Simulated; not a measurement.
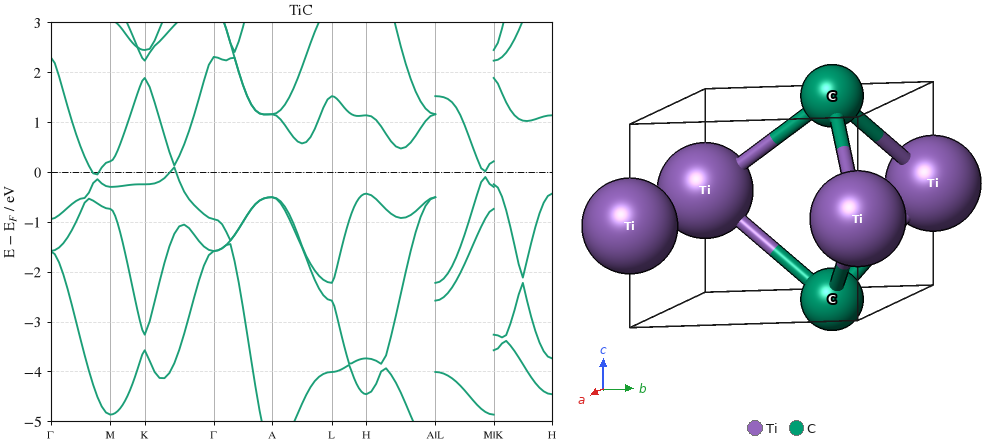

Describe the figure.

Band structure of TiC, space group P-6m2, 2 atoms in the cell (a = 3.042 Å, c = 2.698 Å (hexagonal axes)), beside the structure. revPBE, built-in PAW, no spin polarisation, no spin-orbit coupling, 10×10×10 k mesh, 420 eV cutoff, Fermi-Dirac smearing of 0.05 eV. Energies are counted from the Fermi level.

A metal: bands cross the Fermi level along this path. At Γ the nearest levels lie 0.95 eV below and 2.31 eV above the Fermi level.

The bands overlap only a little at an even electron count, and semilocal functionals can close small gaps, so the real material need not be a metal. The PAW data sets were made with another functional. The cell is at 3 GPa in this functional. The usual form of TiC is rocksalt. Bands are joined in order of energy, so crossings between the computed points show as kinks or gaps.

Timing: the revPBE band structure behind this (2 atoms in its input) needed 1.7 s (wall time) on 2 threads of Intel Xeon Platinum 8488C (Sapphire Rapids), with a peak memory of 0.38 GiB. The host was shared with other jobs. The program was a development build.
